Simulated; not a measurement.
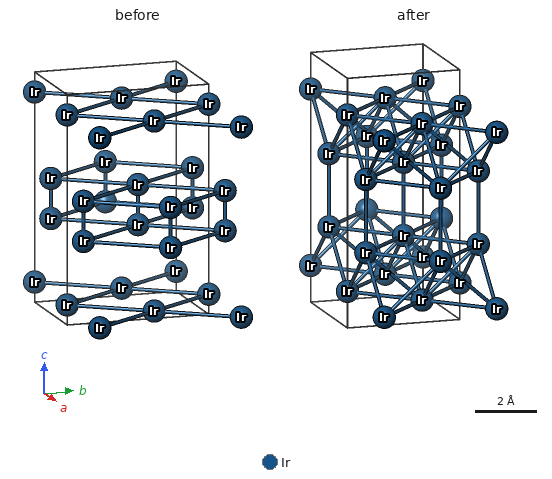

The structure of a crystal of Ir (built on the O_69 type) (coarse preliminary run) before (left) and after (right) a relaxation, at one scale.

A ball-and-stick model of the conventional cell (4 times the calculation's cell), repeated 2 × 1 × 1 with one cell outlined, seen slightly off an axis. Lengths and directions refer to the drawn axes.

Case: O type (Fmmm, No. 69).

The calculation used an electronic-structure code, DFT PBE, scalar-relativistic, plane waves, PAW.

The input:
```yaml
crystal:
  lattice:
    - [0.0, 2.4626725258, 3.9084577817]
    - [1.7274522211, 0.0, 3.9084577817]
    - [1.7274522211, 2.4626725258, 0.0]
  atoms:
    - { symbol: Ir, position: [0.0871, 0.0871, 0.9129] }
    - { symbol: Ir, position: [0.9129, 0.9129, 0.0871] }
basis:
  ecutwfc: 420
kpoints:
  mp_grid: { grid: [6, 6, 6] }
hamiltonian:
  xc: pbe
scf:
  occupations: { method: gaussian, width: 0.1 }
  lower_state_search: "off"
output:
  forces: true
  stress: true
  eigenvalues: true
relax:
  adjacent_minimum: "off"
  f_tol: 0.04
  max_steps: 70
  cell: { stress_tol: 0.4 }
```

Summarise the run.

Answer. The largest moves relative to the cell, 0.50 Å, are those of Ir1 and Ir2. Ir1 goes along +c. The drawn cell changes as follows: a 3.455 → 3.905 Å (+13.0 %), b 4.925 → 3.911 Å (−20.6 %), c 7.817 → 8.479 Å (+8.5 %); the volume changes by −2.6 %. Some distances before and after: Ir1–Ir2 1.362 → 2.486 Å, Ir1–Ir2 (another image) 3.543 → 2.627 Å, Ir1–Ir2 (another image) 3.077 → 2.624 Å, Ir1–Ir1 3.008 → 2.764 Å. New near contacts form: Ir1–Ir2 (3.54 → 2.63 Å). Among the angles between lasting bonds that change: Ir1–Ir1–Ir1 70.1° → 89.9°, Ir1–Ir1–Ir1 109.9° → 90.1°. The space group (tolerance 0.01 Å) goes from Fmmm (No. 69) to I4/mmm (No. 139). After 11 accepted moves (13 points after the start) the energy has fallen by 30523 meV per atom. The largest force component goes from 290 to 0.00033 eV/Å. The pressure goes from 651.74 to 0.03 GPa. The SCF was repeated twice at an unchanged geometry on a basis and grid sized afresh for the cell, which shifted the energy by 3.5 meV per atom at most.

The PBE cell relaxation behind this (2 atoms in its input) took 23 s (wall time) on one thread (processor not recorded). The program was a development build.
